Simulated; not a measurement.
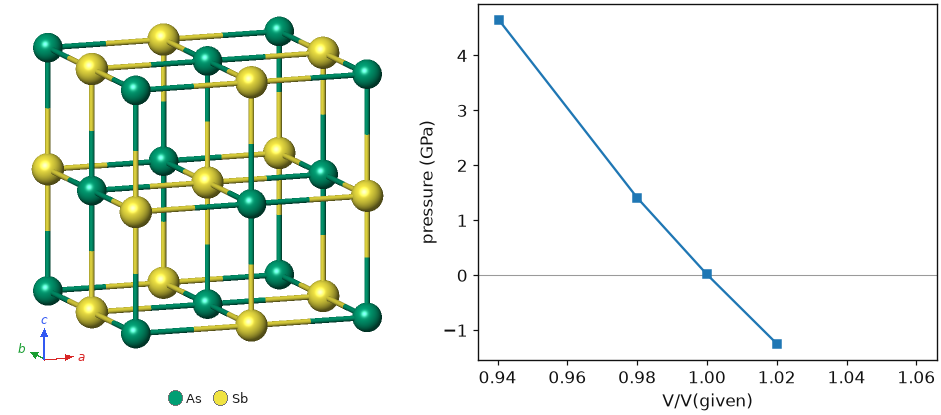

Plotted: pressure against V/V(given) for SbAs, space group Fm-3m (No. 225) (cell built by us, not taken from a database). The conventional cell is drawn beside the plot.

Cell as given: a = 4.137 Å, b = 4.137 Å, c = 4.137 Å, α = 60.00°, β = 60.00°, γ = 60.00°; 2 atoms.

Computed with an electronic-structure code: periodic Kohn-Sham DFT of a crystal at fixed atoms, scaled to the stated factor times the given cell; pressure positive in compression. Level: PBE.

- method: frozen-core PAW
- relativity: scalar
- k mesh: 13×13×13
- occupations: Fermi–Dirac
- smearing width: 0.03 eV
- wave cutoff: 420 eV
- PAW set: soft_2

V(given) is 25.03 Å³/atom.

The point at V/V(given) 1.060 is left out of the plot. What does the calculation give there?

```csv
V/V(given),pressure (GPa)
1.060,-3.388
```

Note: no spin-orbit coupling on heavy atoms.

Time and hardware: 5 timed runs behind this (inputs of 2 atoms) took 4 to 14 s of wall time each (median 4.2 s), on one thread of Intel Xeon Platinum 8488C (Sapphire Rapids). The hosts were shared, and the program was a development build.
